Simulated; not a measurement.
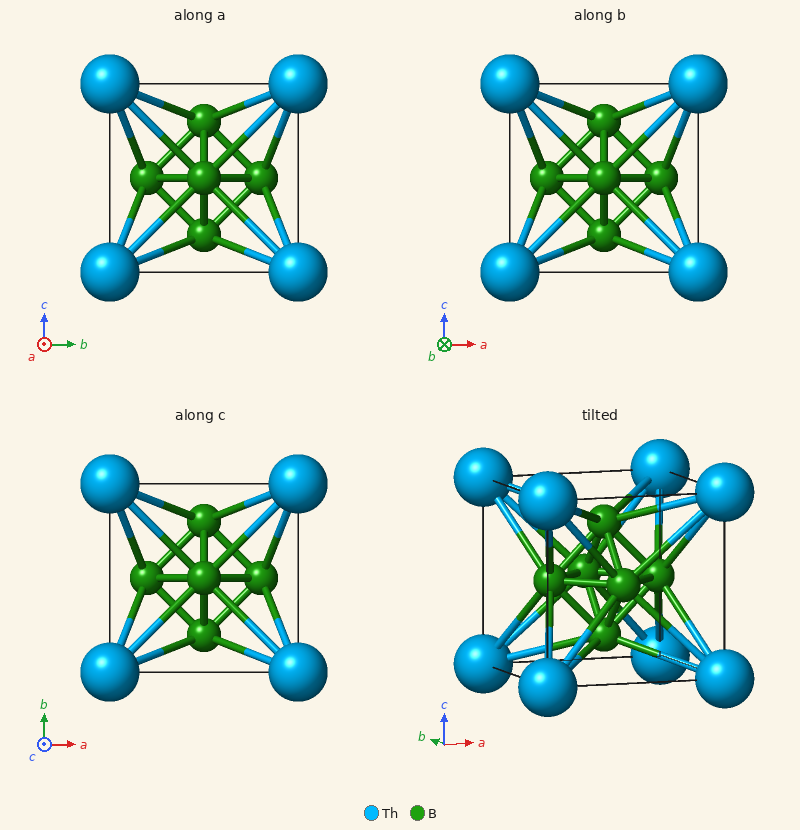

The figure gives a ball-and-stick picture of the atoms, viewed along the a axis, along the b axis, along the c axis and slightly off an axis. The parallelepiped is the conventional unit cell.

Lattice parameters: a = 4.085 Å, b = 4.085 Å, c = 4.085 Å, α = 90.00°, β = 90.00°, γ = 90.00°. Put a along x and b in the xy plane.

### Reconstruct the structure as a POSCAR file, with free fractional coordinates to two decimals.

```
Th B
1.0
     4.085    0.000    0.000
     0.000    4.085    0.000
     0.000    0.000    4.085
Th B
1 6
Direct
  0.00 0.00 0.00
  0.20 0.50 0.50
  0.80 0.50 0.50
  0.50 0.50 0.20
  0.50 0.50 0.80
  0.50 0.20 0.50
  0.50 0.80 0.50
```

The structure was taken from a structure type known for this compound. The cell was then set to another volume. The atoms were relaxed in a fixed cell with DFT PBEsol, scalar-relativistic, plane waves, PAW.

The PBEsol relaxation behind this (7 atoms in its input) took 0.8 s (wall time) on 8 threads (processor not recorded). Launch command: `dft run input.yaml --threads 8 --pin off --max-ram 12288MiB --backend cpu --events-out ev --progress --plain --runs-dir out`. The program was a development build.
